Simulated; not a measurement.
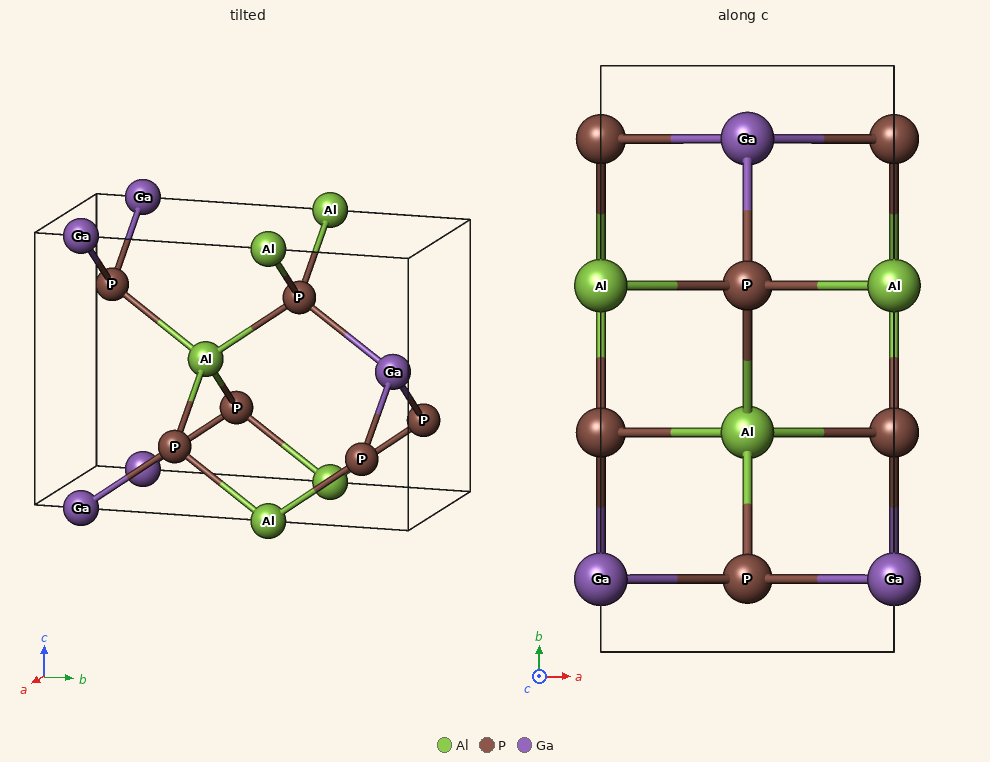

We look at a ball-and-stick model of the crystal slightly off an axis and along the c axis. The outline marks the conventional unit cell.

AlGaP$_{2}$, space group Pmn2_1 (No. 31), a = 3.867 Å, b = 7.730 Å, c = 5.463 Å, α = 90.00°, β = 90.00°, γ = 90.00°. The initial geometry was a structure type filled with these elements by a generator (whether the compound takes this form wasn't checked). Earlier steps of the study, as a rule a relaxation of our own, may have changed the cell and positions, so they can lie some per cent off the listed ones. A calculation with the program used it as input.

This one geometry was computed with an electronic-structure code (DFT, plane waves, PAW) at five levels of theory: HSE06, PBE0, PBE with spin-orbit coupling, PBE and r2SCAN. It was relaxed beforehand with r2SCAN.

> Which level gives the highest pressure at this volume, and what does that say about its equilibrium volume?

Highest: PBE with spin-orbit coupling (1.9 GPa) and PBE (1.9 GPa), which points to the largest equilibrium volume. Lowest, with the smallest volume: HSE06 (0.4 GPa), PBE0 (0.2 GPa) and r2SCAN (0.0 GPa). Levels within 0.5 GPa of each other can't be told apart.

> How does the band gap change with the level of theory?

PBE with spin-orbit coupling: a gap of 1.58 eV, direct; PBE: a gap of 1.60 eV, direct; r2SCAN: a gap of 1.89 eV, direct; HSE06: a gap of 2.27 eV, direct; PBE0: a gap of 2.94 eV, indirect, though the smallest direct gap is only 1 meV larger.

> Collect the results in a table.

| level | cutoff (eV) | k-mesh of the run's cell | gap (eV) | pressure (GPa) |
| --- | --- | --- | --- | --- |
| HSE06 | 420 | 4×2×4 | 2.27 | 0.4 |
| PBE0 | 420 | 4×2×4 | 2.94 | 0.2 |
| PBE with spin-orbit coupling | 420 | 6×4×6 | 1.58 | 1.9 |
| PBE | 420 | 6×4×6 | 1.60 | 1.9 |
| r2SCAN | 500 | 6×4×6 | 1.89 | 0.0 |

Gaps are taken on the k-mesh, the band path or extra points of each run.

Time and hardware: 5 timed runs behind this (inputs of 8 atoms) took 13 to 73 s of wall time each (median 45 s), on 4 threads of Arm Neoverse V2. Of these: PBE band structure, 13 s; r2SCAN single point, 14 s; HSE06 single point, 72 s; PBE0 single point, 73 s. Launch command: `dft run input.yaml --threads 4 --pin off --max-ram 6451MiB --backend cpu --events-out ev --progress --plain --runs-dir out`. The times give a sense of scale, and aren't a controlled comparison. The hosts were shared, so the times are rough. The program was a development build.
